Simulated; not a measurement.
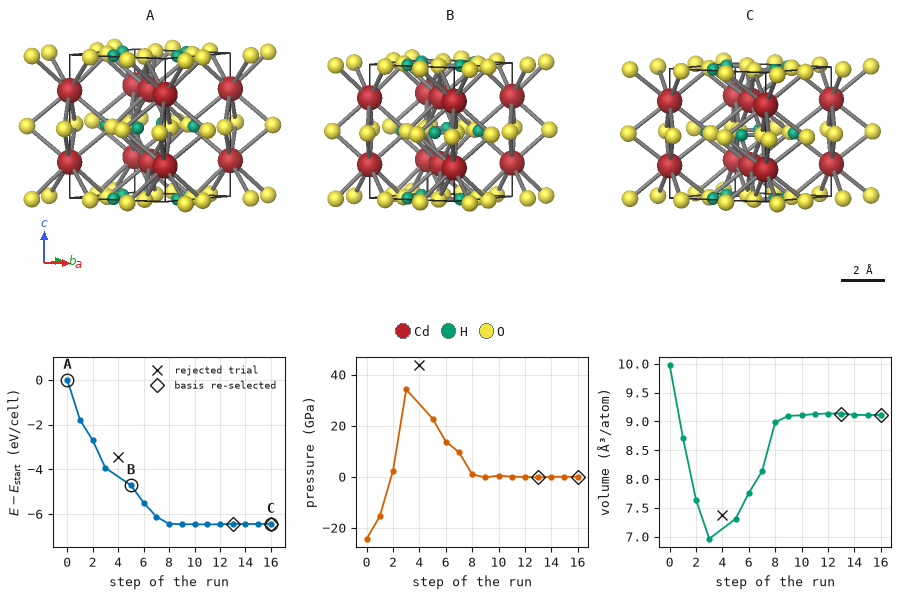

Frames of a relaxation of solid CdH₂O₂ (built on the CaBe2N2-140 type type), marked on the history of the run. The picture is a ball-and-stick view of the conventional cell (2 times the calculation's cell), seen from a free direction. Lengths and directions refer to the drawn axes.

Level of theory: DFT, PBEsol, plane waves, PAW.

Input
```yaml
crystal:
  lattice:
    - [-2.71926123, 2.71926123, 3.37139727]
    - [2.71926123, -2.71926123, 3.37139727]
    - [2.71926123, 2.71926123, -3.37139727]
  atoms:
    - { symbol: Cd, position: [0.25, 0.25, 0.0] }
    - { symbol: Cd, position: [0.75, 0.75, 0.0] }
    - { symbol: H, position: [0.62633988, 0.12633987, 0.75267975] }
    - { symbol: H, position: [0.12633987, 0.37366012, 0.5] }
    - { symbol: H, position: [0.37366012, 0.87366012, 0.24732025] }
    - { symbol: H, position: [0.87366012, 0.62633988, 0.5] }
    - { symbol: O, position: [0.6693416, 0.8306584, 0.5] }
    - { symbol: O, position: [0.1693416, 0.6693416, 0.8386832] }
    - { symbol: O, position: [0.8306584, 0.3306584, 0.1613168] }
    - { symbol: O, position: [0.3306584, 0.1693416, 0.5] }
kpoints:
  mp_grid: { grid: [6, 6, 6] }
hamiltonian:
  xc: pbesol
scf:
  occupations: { method: fermi_dirac, width: 0.03 }
relax:
  f_tol: 0.01
  cell: {}
  max_steps: 120
```

Run as
```bash
dft run input.yaml --threads 4 --pin off --max-ram 4608MiB --backend cpu --events-out ev --progress --plain --runs-dir out
```

**What happens along the run?**

The largest moves relative to the cell, 0.43 Å, are those of O7, O8, O9 and O10. O8 goes along [1 1 0]. By element the largest moves are O 0.43 Å, H 0.17 Å. Cd stays in place. Cell: a = b 5.439 → 5.473 Å (+0.6 %), c 6.743 → 6.084 Å (−9.8 %). Volume −8.6 %. Among the contacts that change: H3–O9 1.571 → 0.980 Å, Cd1–O10 2.631 → 2.469 Å. New near contacts form, among them: H3–O9 (1.57 → 0.98 Å), H4–O10 (1.57 → 0.98 Å), H5–O8 (1.57 → 0.98 Å), H6–O7 (1.57 → 0.98 Å). Bond angles that change, for instance: Cd1–O7–Cd1 152.7° → 170.9°, Cd1–O7–Cd2 93.9° → 103.2°, Cd1–O7–Cd2 79.7° → 76.0°. The space group stays I4/mcm (No. 140). After 13 accepted moves (16 points after the start) the energy has fallen by 6.444 eV per cell of the calculation. Largest force component: 0.37 eV/Å at the start, 0.00062 eV/Å at the end. Pressure: −24.26 GPa at the start and 0.01 GPa at the end. The line search rejected the trial step at point 4 of the run, counted from 0. The SCF was repeated twice at an unchanged geometry on a basis and grid sized afresh for the cell, which shifted the energy by 18.5 meV per cell of the calculation at most. The run took 30 s on 4 threads of Arm Neoverse V1, on a shared host, peak memory 0.48 GiB. Energy changes below include the shifts from bases selected anew. From step 0 to 5: H atoms move most (0.23 Å), volume −26.7 %, energy −4.713 eV per cell of the calculation. From step 5 to 16: O atoms move most (0.28 Å), volume +24.6 %, energy −1.731 eV per cell of the calculation.
